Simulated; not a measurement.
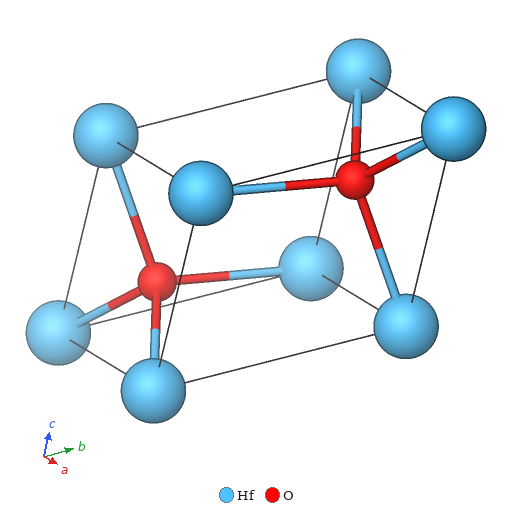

System: HfO₂, space group Fm-3m (No. 225) (cell built by us, not taken from a database). The picture shows the cell.

Structure:
```xyz
3
Lattice="0.0000 2.5488 2.5488 2.5488 0.0000 2.5488 2.5488 2.5488 0.0000" Properties=species:S:1:pos:R:3 pbc="T T T"
Hf    0.0000    0.0000    0.0000
O     3.8232    3.8232    3.8232
O     1.2744    1.2744    1.2744
```

Computed with an electronic-structure code: harmonic phonon frequencies at the irreducible points of a q mesh with atoms at rest in the given cell, q in fractions of the reciprocal cell vectors, no long-range term at q = 0, imaginary frequencies are negative, the first points where there are many; plane waves with PAW datasets. Level: PBE, no spin polarisation.

| setting | value |
| --- | --- |
| wave cutoff | 420 eV |
| k mesh | 8×8×8 |
| occupations | fixed |
| pressure | 0 GPa |
| phonon method | linear response |
| q mesh | 4×4×4 |

Describe the result: the phonon frequencies at several wave vectors (in fractions of the reciprocal vectors of the given cell).

Two modes are imaginary at (0 −0.5 −0.5) and (0.25 −0.5 −0.25), the softest at 230.4i cm⁻¹, so the structure is dynamically unstable. The highest mode among the wave vectors computed lies at 675.9 cm⁻¹, at (0 −0.5 −0.5) (at the zone centre itself the field of polar modes is left out).

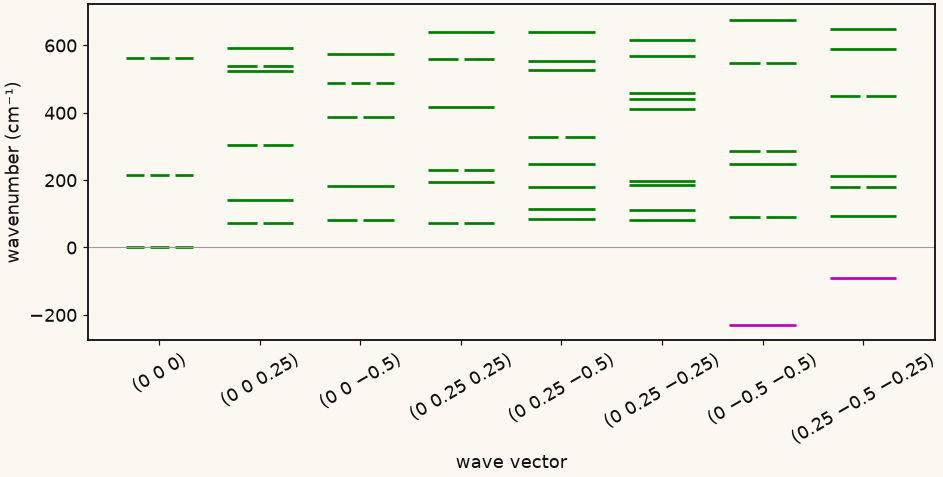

Imaginary frequencies are drawn as negative.

Limits of the calculation: vibrations at or below zero.

Run time: the PBE phonon run behind this needed 9.1 min of wall time on one thread of Arm Neoverse V1, with a peak memory of 1.2 GiB. The command was `dft run input.yaml --threads 1 --pin off --max-ram 2048MiB --backend cpu --events-out ev --progress --plain --runs-dir out`. The host was shared with other jobs. The program was a development build.
